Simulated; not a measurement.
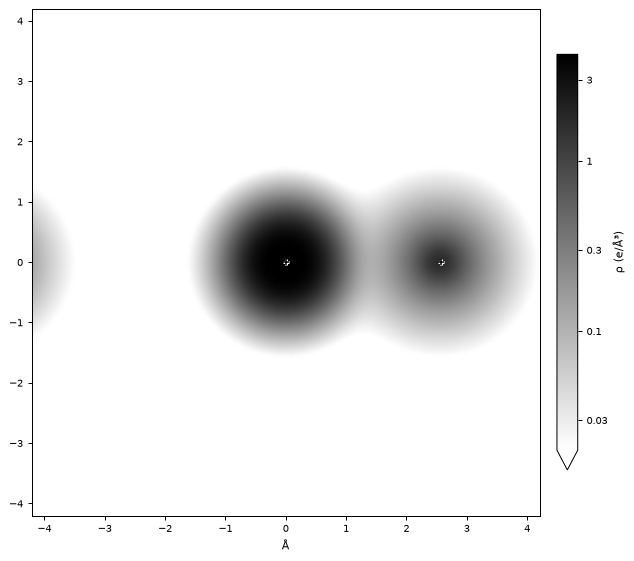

The valence charge density (pseudo) on a plane through atoms (crosses mark nuclei in the plane).

Level of theory: DFT, PBE, plane waves, PAW.

Candidates:
A. GaAs (slab), a = 4.04 Å, b = 4.04 Å, c = 24.60 Å, α = 90.00°, β = 90.00°, γ = 120.00°. Started from the honeycomb monolayer prototype, which need not be the ambient phase.
B. KH (slab), a = 4.46 Å, b = 4.46 Å, c = 24.60 Å, α = 90.00°, β = 90.00°, γ = 120.00°. Started from the honeycomb monolayer prototype, which need not be the ambient phase.

Which candidate gave the map?

Answer. Candidate B: KH on the (110) plane of the calculation cell, a cut from vacuum to vacuum, which holds K and H. K–H (2.57 Å): ρ at the midpoint is about 0.13 e/Å³.

Timing: of two timed runs behind this (PBE relaxation), the shorter needed 20 s of wall time and the longer 32 s, on one NVIDIA H100 GPU, with 2 threads of AMD EPYC 7R13 (Zen 3). Shared hosts; development build.
